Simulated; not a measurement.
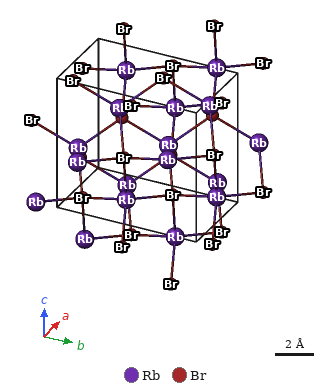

Starting structure of crystalline RbBr (built on the CdTe-36 type type). The picture is a ball-and-stick view of the conventional cell (2 times the calculation's cell), seen from a free direction. Lengths and directions refer to the drawn axes.

These are results of DFT, PBEsol, plane waves, PAW, not measurements.

Input
```yaml
crystal:
  lattice:
    - [2.46201296, -4.20965093, 0.0]
    - [2.46201296, 4.20965093, 0.0]
    - [0.0, 0.0, 7.96518857]
  atoms:
    - { symbol: Rb, position: [0.848473, 0.151527, 0.999827] }
    - { symbol: Rb, position: [0.151527, 0.848473, 0.499827] }
    - { symbol: Br, position: [0.18219, 0.81781, 0.875173] }
    - { symbol: Br, position: [0.81781, 0.18219, 0.375173] }
kpoints:
  mp_grid: { grid: [6, 6, 4] }
hamiltonian:
  xc: pbesol
scf:
  occupations: { method: fermi_dirac, width: 0.03 }
relax:
  f_tol: 0.01
  cell: {}
  max_steps: 120
```

Launched with:
```bash
dft run input.yaml --threads 2 --pin off --max-ram 2211MiB --backend cpu --events-out ev --progress --plain --runs-dir out
```

Q: Predict the outcome.

A: The largest moves relative to the cell, 0.45 Å, are those of Rb1, Rb2, Br3 and Br4. Rb1 goes roughly along [0 −1 3]. Largest moves by element: Rb 0.45 Å, Br 0.45 Å. Cell: a 4.924 → 5.832 Å (+18.4 %), b 8.419 → 10.025 Å (+19.1 %), c 7.965 → 6.790 Å (−14.8 %). Volume +20.2 %. Some distances before and after: Rb1–Br4 4.982 → 3.395 Å, Rb1–Br4 (another image) 3.001 → 3.394 Å, Rb1–Br3 2.980 → 3.354 Å, Rb1–Br3 (another image) 3.001 → 3.355 Å. New near contacts form: Rb1–Br4 (4.98 → 3.40 Å), Rb2–Br3 (4.98 → 3.40 Å). Among the angles between lasting bonds that change: Br3–Rb1–Br4 114.4° → 90.0°, Rb1–Br4–Rb2 111.7° → 90.0°, Br3–Rb1–Br4 106.8° → 90.0°. The space group (tolerance 0.01 Å) goes from Cmc2_1 (No. 36) to Cmcm (No. 63). After 11 accepted moves (14 points after the start) the energy has fallen by 0.961 eV per cell of the calculation. The largest force component goes from 0.13 to 0.0005 eV/Å. Pressure: 5.44 GPa at the start and 0.02 GPa at the end. The line search rejected the trial step at point 10 of the run, counted from 0. The SCF was repeated twice at an unchanged geometry on a basis and grid sized afresh for the cell, which shifted the energy by 13.9 meV per cell of the calculation at most.

The structure at the end:

```xyz
4
Lattice="2.9162 -5.0123 0.0000 2.9162 5.0123 0.0000 0.0000 0.0000 6.7896" Properties=species:S:1:pos:R:3 pbc="T T T"
Rb    2.9162   -3.3359    6.3655
Rb    2.9162    3.3359    2.9707
Br    2.9162    3.3348    6.3651
Br    2.9162   -3.3348    2.9703
```

After the run, drawn alike:

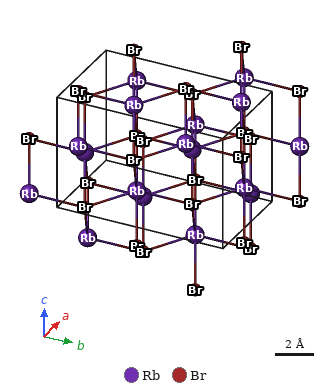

A run of the PBEsol relaxation behind this (4 atoms in its input) took 1.9 min on 2 threads of Arm Neoverse N1, with a peak memory of 0.5 GiB. The host was shared with other jobs. The program was a development build.
